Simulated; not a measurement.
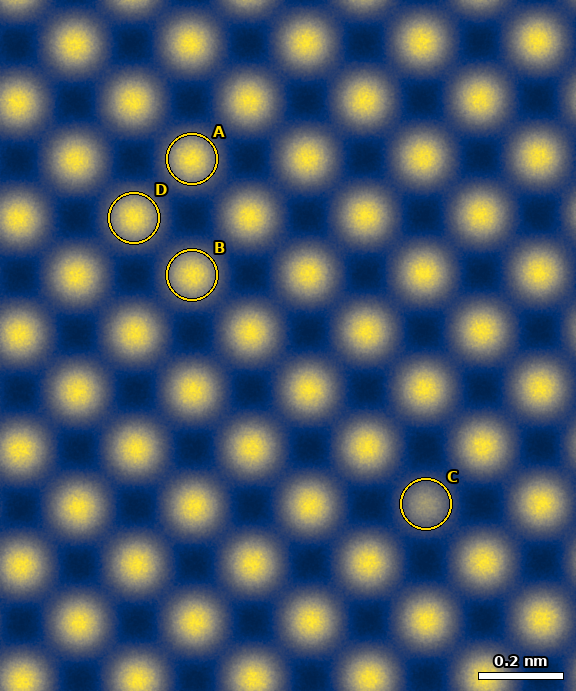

HAADF-like image of Ni (Im-3m, No. 229) along [001]. The image is simulated as a sum over atoms of Z^1.7, blurred by a 1.06 Å probe (no channelling). Shot noise was added.

The sample is 3 repeats (8.4 Å) thick. One point defect was put into the perfect crystal, without relaxing the atoms around it. Brightness is counted from the darkest point of the image. Host structure: coordinates from a relaxation with DFT, revPBE, plane waves (420 eV) with PAW, scalar-relativistic; the starting structure was generated, so it need not be a known form of this composition.

Question: Which ringed column holds the defect, and does it scatter more or less than its equals?

Answer: C; it scatters less. The column holds 3 atoms (Ni) through the sample, and one Ni atom is missing, so its peak drops to about 65 % of that of its equals.

The revPBE relaxation behind this (2 atoms in its input) needed 5.7 s of wall time on 2 threads of Arm Neoverse V2. The host was shared, so the time is rough. The program was a development build.
